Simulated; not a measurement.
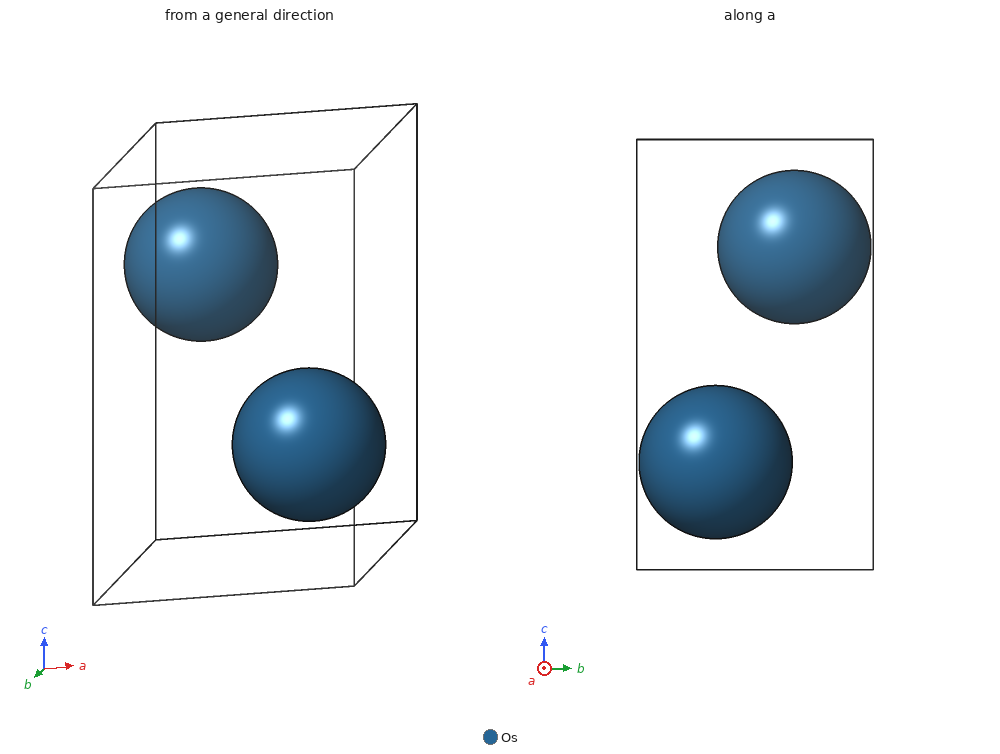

An orthographic spheres-only view of the structure, from a general direction and along the a axis. Atoms at the boundary of the conventional unit cell (the box) are drawn once for each face, edge or corner they touch.

The box has a = 2.755 Å, b = 2.755 Å, c = 4.347 Å, α = 90.00°, β = 90.00°, γ = 120.00°.

Q: How many atoms are there in one cell?

A: 2 (osmium), counting shared atoms by their share.

Q: What space-group symmetry does the structure have?

A: P6_3/mmc (No. 194), with Os on 2d.

Q: Which known structure type is this?

A: Hexagonal close-packed (Mg type).

The structure was taken from the standard structure of this element. The cell was then set to another volume. It was relaxed at fixed volume with the program, DFT PBE, spin-orbit coupling, plane waves, PAW.

Time and hardware: a run of the PBE fixed-volume relaxation with spin-orbit coupling behind this (2 atoms in its input) took 23 s of wall time on 4 threads (processor not recorded). The program was a development build.
